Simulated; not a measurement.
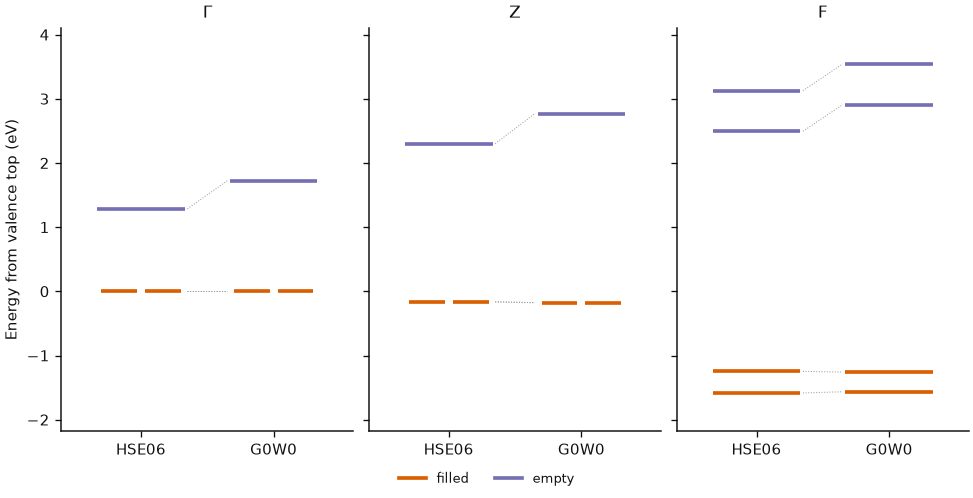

Levels at Γ, Z and F in HSE06 and in G0W0, each set counted from its own valence top. In reduced coordinates of the cell that was run, Z is (0.5, 0.5, 0.5) and F is (0.5, 0.5, 0).

System: Zn2TeS (ordered alloy on zincblende lattice), space group R3m (No. 160), 4 atoms in the primitive cell, relaxed with r2SCAN; a = 4.077 Å, c = 19.970 Å (hexagonal axes). Starting point: HSE06, built-in PAW set, no spin polarisation, no spin-orbit coupling, 4×4×4 k mesh, 420 eV cutoff, fixed occupations. Many-body step: G0W0 with empty bands 360, screening cutoff 140 eV and frequency treatment contour deformation.

### What does G0W0 do to the gap?

Over the k points that were corrected, the smallest gap goes from 1.29 eV in HSE06 (direct at Γ) to 1.72 eV in G0W0 (direct at Γ), a change of +0.43 eV (+34 %).

### What are the quasiparticle weights at the band edges?

The quasiparticle weight (renormalisation factor) lies between 0.79 and 0.81 for the top filled and first empty levels.

### Is the correction a rigid shift of the empty levels?

Counted from the valence top, the lowest empty level moves by +0.43 eV at Γ, +0.47 eV at Z and +0.41 eV at F; over the 7 points that were corrected the shifts run from +0.41 to +0.48 eV: a spread of 0.07 eV on a mean of 0.45 eV, so one scissor shift describes this level only roughly. Only two empty levels a point were corrected, so a higher one could drop under them.

| k point | HSE06 direct gap (eV) | G0W0 direct gap (eV) |
| --- | --- | --- |
| Γ | 1.29 | 1.72 |
| Z | 2.46 | 2.95 |
| F | 3.74 | 4.17 |

The k mesh is coarse (spacing up to 0.45 Å⁻¹), so the values aren't converged, least of all with exact exchange. The filled d shell of Zn makes GW gaps converge slowly, so they lie under their value at the basis limit. Spin-orbit coupling is left out, which matters for Te. The PAW data sets were made with another functional. The cell was built by a generator and needn't be a form met in nature. Bands, cutoffs and mesh are finite, so these values aren't at the basis limit.

The run behind this (4 atoms in its input) needed 20 min of wall time on 2 threads of Arm Neoverse V1, with a peak memory of 1.8 GiB. Command: `dft run input.yaml --threads 2 --pin off --max-ram 3686MiB --backend cpu --events-out ev --progress --plain --runs-dir out`. The host was shared, and the program was a development build.
